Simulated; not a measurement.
System: wurtzite CdSe, space group P6_3mc (No. 186), 4 atoms in the cell, relaxed with r2SCAN, then under −2 % hydrostatic strain; a = 4.254 Å, c = 6.935 Å (hexagonal axes). Run without spin-orbit coupling: r2SCAN, built-in PAW set, 12×12×4 k mesh, 500 eV cutoff, fixed occupations. Run with it: r2SCAN, built-in PAW set, 12×12×4 k mesh, 500 eV cutoff, Fermi-Dirac smearing of 0.02 eV. Neither carries moments.

Without spin-orbit coupling the direct gap is 1.25 eV at Γ.

**What does spin-orbit coupling change near the gap?**

Without it a twofold level lies 0.052 eV above a single one. The coupling mixes them into three pairs, the lower two 0.031 and 0.372 eV under the top one. The vertical gap goes from 1.25 to 1.13 eV at Γ. The smallest gap over all k points computed narrows from 1.25 eV (valence top at Γ, conduction bottom at Γ) to 1.13 eV.

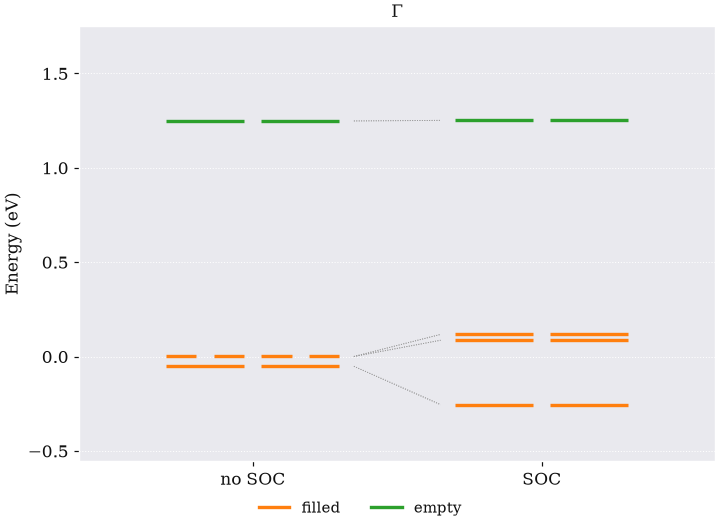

Levels at Γ, each bar one state with spin counted. Zero is the valence top without spin-orbit coupling, and the two sets are aligned on the mean of the six top valence states at Γ.

The PAW data sets were made with another functional. LDA, GGA and most meta-GGA functionals understate gaps.

Of two timed runs behind this (inputs of 4 atoms), the shorter took 9.4 s of wall time and the longer 29 s, on 2 to 4 threads of AMD EPYC 7R13 (Zen 3) or Intel Xeon at 2.5 GHz (Skylake/Cascade Lake), plus one NVIDIA H100 GPU for one of the runs. Among them: r2SCAN single point, 29 s on 4 threads. The hosts were shared, so the times are rough. The program was a development build.
